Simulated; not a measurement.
System MgO (space group P3m1, No. 156); source of the atomic positions: the end point of a relaxation with DFT r2SCAN, scalar-relativistic, plane waves, PAW; the starting structure was generated, so it need not be a known form of this composition.

```
Mg O
1.0
     3.24268    0.00000    0.00000
    -1.62134    2.80824    0.00000
     0.00000    0.00000   13.03440
Mg O
5 5
Direct
  0.00000 0.00000 0.00068
  0.33333 0.66667 0.19873
  0.00000 0.00000 0.39737
  0.66667 0.33333 0.59868
  0.33333 0.66667 0.79996
  0.00000 0.00000 0.15168
  0.33333 0.66667 0.34977
  0.00000 0.00000 0.54976
  0.66667 0.33333 0.75106
  0.33333 0.66667 0.95231
```

Describe the stacking along c, with columns A (0, 0), B (1/3, 2/3), C (2/3, 1/3) of the hexagonal mesh.

Mg(A) – O(A) – Mg(B) – O(B) – Mg(A) – O(A) – Mg(C) – O(C) – Mg(B) – O(B) (ten layers in 13.03 Å).

O layers alone: ABACB, a mixed type, (ccchh) in Jagodzinski's notation.

Mg: five tetrahedral sites (per hexagonal cell).

Polytype symbol 5H, the symbol of a tetrahedral polytype (number of double layers in the repeat and lattice).

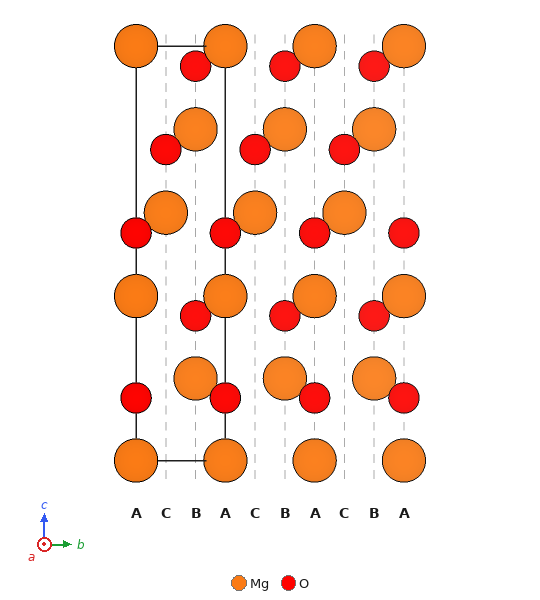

Projection along an edge of the hexagonal mesh, stacking direction c upwards. The dashed lines mark the three columns A (0, 0), B (1/3, 2/3) and C (2/3, 1/3). The sequence starts with the first layer at or above the cell's origin.

A run of the r2SCAN cell relaxation behind this (10 atoms in its input) took 3.2 min on one thread of Arm Neoverse V1, with a peak memory of 0.58 GiB. Command: `dft run input.yaml --threads 1 --pin off --max-ram 2560MiB --backend cpu --events-out ev --progress --plain --runs-dir out`. The host was shared, so the time is rough. The program was a development build.
